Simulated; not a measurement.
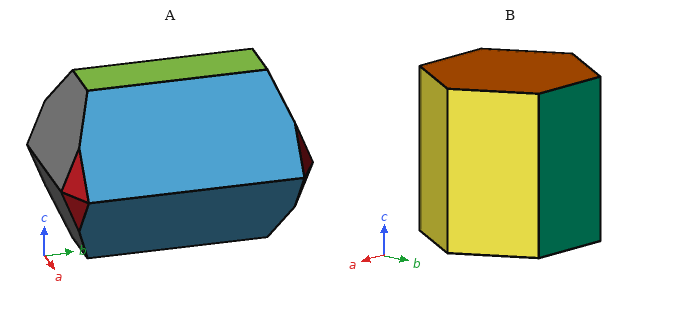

BFDH (Bravais–Friedel–Donnay–Harker) growth shapes, computed from the cell and space group alone: each face lies at a distance from the centre proportional to 1/d(hkl), with d taken for the first order that the space group does not extinguish. The rule ignores bonding, solvent and kinetics. Forms under 0.4 % of the area are left out.

1. SrPd5: space group Cmmm (No. 65), a = 5.326 Å, b = 9.117 Å, c = 4.327 Å, α = 90.00°, β = 90.00°, γ = 90.00°; the geometry relaxed with DFT, PAW plane waves, lda; the starting structure was generated, so it need not be a known form of this composition
2. LaSbTe: space group Pnma (No. 62), a = 8.093 Å, b = 4.388 Å, c = 10.766 Å, α = 90.00°, β = 90.00°, γ = 90.00°; the end point of a relaxation with DFT, PAW plane waves, pbe; the starting structure was generated, so it need not be a known form of this composition

### Match each shape to its cell.

1 is B (8 faces; forms {110}, {001}, {020}); 2 is A (18 faces; forms {101}, {011}, {002}, {111}).

Of two timed runs behind this (inputs of 6 to 12 atoms), the shorter needed 5.3 min of wall time and the longer 26 min, on 2 threads of Arm Neoverse N1 or Arm Neoverse V2. The hosts were shared with other jobs. The program was a development build.
